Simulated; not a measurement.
# What a change does: band-structure calculation on AlAs

System: AlAs (F-43m, 2 atoms in the cell).
Method of the first run: DFT, r2SCAN, plane waves, PAW, no spin polarisation.

The structure was built on a prototype by a generator. The geometry comes from this level: r2SCAN. Text and figures count atoms from 1; the logs count them from 0 in places.

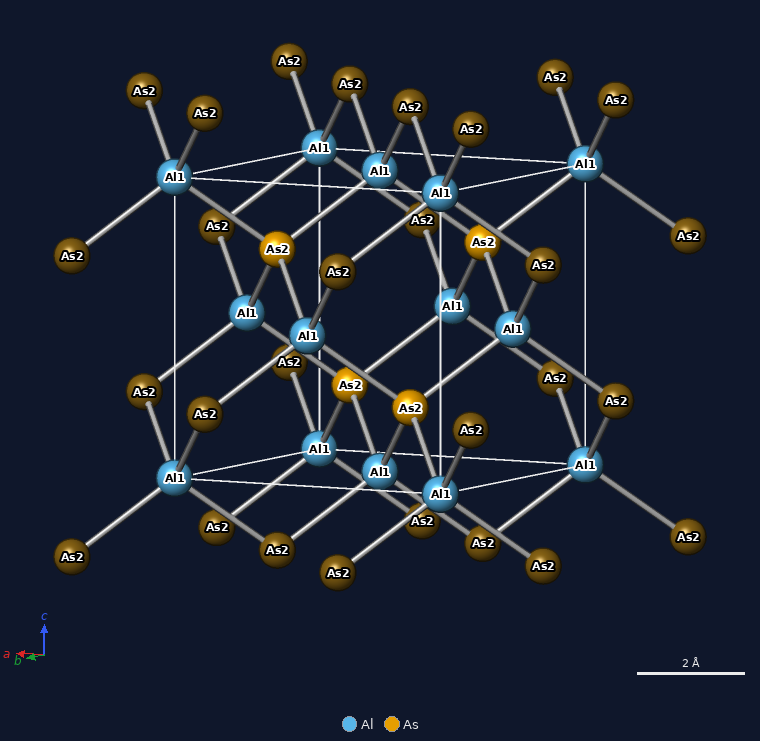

The input geometry (ball-and-stick view of the cell 4 times as large as that of the calculation, set on its symmetry axes, seen at an oblique angle; neighbours outside the cell are drawn fainter; atoms are numbered from 1 in the order of the input). Near neighbours in the crystal (not all of them lie inside the picture): Al has 4 As at 2.46 Å; As has 4 Al at 2.46 Å.

### Input, the first run
```yaml
crystal:
  lattice:
    - [0.0, 2.8389245968, 2.8389245968]
    - [2.8389245968, 0.0, 2.8389245968]
    - [2.8389245968, 2.8389245968, 0.0]
  atoms:
    - { symbol: Al, position: [0.0, 0.0, 0.0] }
    - { symbol: As, position: [0.25, 0.25, 0.25] }
kpoints:
  mp_grid: { grid: [8, 8, 8] }
  band_path:
    path:
      - [0.0, 0.0, 0.0]
      - [-0.5, -0.5, 0.0]
      - [-0.375, -0.375, 0.25]
      - [-0.375, 0.0, 0.375]
      - [0.0, 0.0, 0.5]
      - [-0.5, -0.25, 0.25]
      - [0.0, 0.5, 0.5]
    npoints: 1
hamiltonian:
  xc: r2scan
scf:
  occupations: { method: fixed }
  n_extra_bands: 4
output:
  forces: true
  stress: true
  eigenvalues: true
```

Launched with:
```bash
dft run input.yaml --threads 4 --pin off --max-ram 7372MiB --backend cpu --events-out ev --progress --plain --runs-dir out
```

Hardware: 4 threads of Arm Neoverse V2, 24 GiB of memory available, shared host.

### Output, shortened to warnings, some set-up lines, iterations and results (the first run)
```
Basis set: ecut = 500 eV, 1211 PW (Γ), exchange–correlation on 120×120×120 points (64 copies of the dense FFT grid, shifted against one another)
Symmetry: 24 space group operations
k-points: 29 of 512 (time reversal used)
Initial density: superposition of atomic densities (neutral atoms: chi_scale 0, normalization atom), corrected by the library's trained network
[...]
SCF iter   1: F=—  HF=-5406.222824 eV  |F-HF|=—  |Δ(HF+E_count)|=         —  Δρ=3.13e-3  dr2=8.84e-3  dr2_τ=8.81e-3  ethr=1.77e-3  ⟨swp⟩=4.9  Hψ=1961  notcnv=0  defer=50
SCF iter   2: F=—  HF=-5406.243436 eV  |F-HF|=—  |Δ(HF+E_count)|=   2.06e-2  Δρ=1.50e-3  dr2=9.79e-4  dr2_τ=2.82e-5  ethr=4.91e-5  ⟨swp⟩=2.5  Hψ=951  notcnv=0  defer=52
SCF iter   3: F=—  HF=-5406.243415 eV  |F-HF|=—  |Δ(HF+E_count)|=   2.03e-5  Δρ=7.18e-4  dr2=1.78e-4  dr2_τ=2.93e-6  ethr=5.44e-6  ⟨swp⟩=3.0  Hψ=702  notcnv=0  defer=52
SCF iter   4: F=—  HF=-5406.243461 eV  |F-HF|=—  |Δ(HF+E_count)|=   4.54e-5  Δρ=1.12e-4  dr2=3.25e-6  dr2_τ=5.36e-8  ethr=9.87e-7  ⟨swp⟩=2.0  Hψ=539  notcnv=0  defer=52
SCF iter   5: F=—  HF=-5406.243461 eV  |F-HF|=—  |Δ(HF+E_count)|=   7.69e-7  Δρ=1.67e-5  dr2=1.03e-7  dr2_τ=7.38e-10  ethr=1.81e-8  ⟨swp⟩=2.7  Hψ=613  notcnv=0
SCF iter   6: F=-5406.243462 eV  HF=-5406.243462 eV  |F-HF|=1.46e-10  |Δ(HF+E_count)|=   6.79e-8  Δρ=3.12e-6  dr2=3.42e-9  dr2_τ=1.33e-10  ethr=5.56e-10  ⟨swp⟩=6.0  Hψ=1907  …
SCF 1 converged in 6 iterations: F = -5406.243462 eV  dr2 = 3.42e-9
NSCF: frozen V_eff on 7 k-points
SCF converged after 6 iterations
Free energy (F): -5406.243462 eV
Harris-Foulkes:  -5406.243462 eV  (|F-HF|=1.46e-10)
Internal energy: -5406.243462 eV  (E = F + TS)
E sigma→0 (E₀):  -5406.243462 eV
Fermi energy:    6.058266 eV
--- Per-component energies (eV) ---
  E_band       = -278.697751
  E_kinetic    = 126.842002
  E_local      = -2122.732440  (includes V_loc(G=0)·N_el)
  E_nonlocal   = -660.212038
  E_hartree    = 1135.818072
  E_xc         = -111.231167
  E_vxc        = -115.690575  (∫ρ·V_xc dr)
  E_paw        = -2321.247330  (= ΣΔE_a)
  E_vpaw       = 215.910330  (= ΣTr[D̂ρ^β])
  E_aug_tail   = -0.000007  (compensation charges beyond the density's cutoff)
  E_vtau       = 5.546731  (kinetic-family band-sum trace: ∫τ·v_τ [+ j·A + Jᵃ·Aᵃ] dr)
  E_ewald      = -1451.963038
  E_core_change = -1.517516  (= ΣΔE_core)
  E_smearing   = -0.000000  (= −TS)
  E_closure    = 0.000000  (closes the sum)
  Σ components = -5406.243462   (vs F -5406.243462, Δ=0.00e0)
--- Forces (eV/Å), atoms counted from 1 ---
  atom   1  Al     0.00000000    -0.00000000     0.00000000
  atom   2  As    -0.00000000    -0.00000000    -0.00000000
  max |Σ_I F_I| component: 1.61e-16 eV/Å
--- Stress (GPa, compression-positive) ---
        0.002826      -0.000000      -0.000000
        0.000000       0.002826       0.000000
        0.000000       0.000000       0.002826
  P = ⅓ Tr σ = 0.0028 GPa (0.028 kbar)
```

The second run used a changed input.

### The two runs side by side

```tsv
quantity	the first run	the second run
outcome	converged	converged
free energy per atom (eV)	−2703.1217	−2643.7415
gap on the mesh (eV)	1.81	1.37
pressure (GPa)	0.00	−1.85
largest force (eV/Å)	0.000	0.000
SCF iterations	6	6
irreducible k-points	29	29
plane waves at Γ	1211	893
wall time (shared host)	1.4 s	0.73 s
```

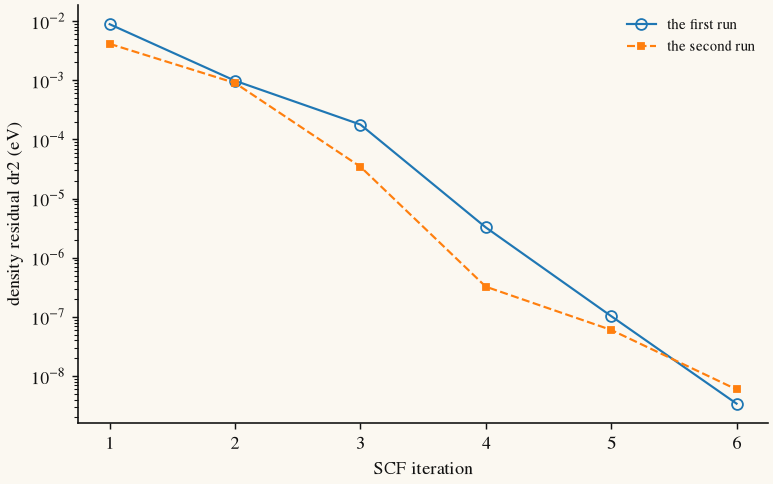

Convergence of the two runs: density residual dr2 against the SCF iteration. The first run takes 6 iterations in all, and the second run takes 6.

What was changed in the input?

The change (lines with − go, lines with + come):
```diff
-  xc: r2scan
+  xc: lda
```

The total energies belong to different methods, so their difference says nothing on which is more stable or more accurate. The gap on the mesh goes from 1.81 to 1.37 eV. The pressure goes from 0.00 to −1.85 GPa. The functional changes from r2SCAN to LDA. The number of SCF iterations is the same. The default cutoff goes from 500 to 420 eV with the change. The plane waves at Γ go from 1211 to 893.

### Output, shortened to warnings, some set-up lines, iterations and results (the second run)
```
Basis set: ecut = 420 eV, 893 PW (Γ)
Symmetry: 24 space group operations
k-points: 29 of 512 (time reversal used)
Initial density: superposition of atomic densities (neutral atoms: chi_scale 0, normalization atom), corrected by the library's trained network
[...]
SCF iter   1: F=—  HF=-5287.484313 eV  |F-HF|=—  |Δ(HF+E_count)|=         —  Δρ=3.99e-3  dr2=4.12e-3  ethr=1.77e-3  ⟨swp⟩=4.9  Hψ=1949  notcnv=0  defer=49
SCF iter   2: F=—  HF=-5287.483165 eV  |F-HF|=—  |Δ(HF+E_count)|=   1.15e-3  Δρ=2.02e-3  dr2=8.97e-4  ethr=2.29e-5  ⟨swp⟩=2.0  Hψ=693  notcnv=0  defer=52
SCF iter   3: F=—  HF=-5287.483057 eV  |F-HF|=—  |Δ(HF+E_count)|=   1.08e-4  Δρ=2.18e-4  dr2=3.45e-5  ethr=4.98e-6  ⟨swp⟩=1.5  Hψ=393  notcnv=0  defer=46
SCF iter   4: F=—  HF=-5287.483048 eV  |F-HF|=—  |Δ(HF+E_count)|=   9.48e-6  Δρ=3.10e-5  dr2=3.24e-7  ethr=1.92e-7  ⟨swp⟩=2.0  Hψ=472  notcnv=0  defer=1
SCF iter   5: F=—  HF=-5287.483047 eV  |F-HF|=—  |Δ(HF+E_count)|=   1.08e-7  Δρ=1.07e-5  dr2=6.02e-8  ethr=1.80e-9  ⟨swp⟩=2.0  Hψ=638  notcnv=0  defer=2
SCF iter   6: F=-5287.483047 eV  HF=-5287.483047 eV  |F-HF|=2.08e-8  |Δ(HF+E_count)|=   1.25e-7  Δρ=3.26e-6  dr2=5.94e-9  ethr=3.34e-10  ⟨swp⟩=6.0  Hψ=1857  notcnv=0
SCF 1 converged in 6 iterations: F = -5287.483047 eV  dr2 = 5.94e-9
NSCF: frozen V_eff on 7 k-points
SCF converged after 6 iterations
Free energy (F): -5287.483047 eV
Harris-Foulkes:  -5287.483047 eV  (|F-HF|=2.08e-8)
Internal energy: -5287.483047 eV  (E = F + TS)
E sigma→0 (E₀):  -5287.483047 eV
Fermi energy:    6.023247 eV
--- Per-component energies (eV) ---
  E_band       = -274.059868
  E_kinetic    = 127.049416
  E_local      = -2129.459756  (includes V_loc(G=0)·N_el)
  E_nonlocal   = -654.168281
  E_hartree    = 1134.634415
  E_xc         = -118.265310
  E_vxc        = -108.889690  (∫ρ·V_xc dr)
  E_paw        = -2197.441446  (= ΣΔE_a)
  E_vpaw       = 222.135408  (= ΣTr[D̂ρ^β])
  E_aug_tail   = 0.000006  (compensation charges beyond the density's cutoff)
  E_ewald      = -1451.963038
  E_core_change = 2.130947  (= ΣΔE_core)
  E_smearing   = -0.000000  (= −TS)
  E_closure    = 0.000000  (closes the sum)
  Σ components = -5287.483047   (vs F -5287.483047, Δ=0.00e0)
--- Forces (eV/Å), atoms counted from 1 ---
  atom   1  Al     0.00000000    -0.00000000     0.00000000
  atom   2  As    -0.00000000     0.00000000     0.00000000
  max |Σ_I F_I| component: 1.93e-16 eV/Å
--- Stress (GPa, compression-positive) ---
       -1.850413      -0.000000      -0.000000
       -0.000000      -1.850413       0.000000
        0.000000       0.000000      -1.850413
  P = ⅓ Tr σ = -1.8504 GPa (-18.504 kbar)
```
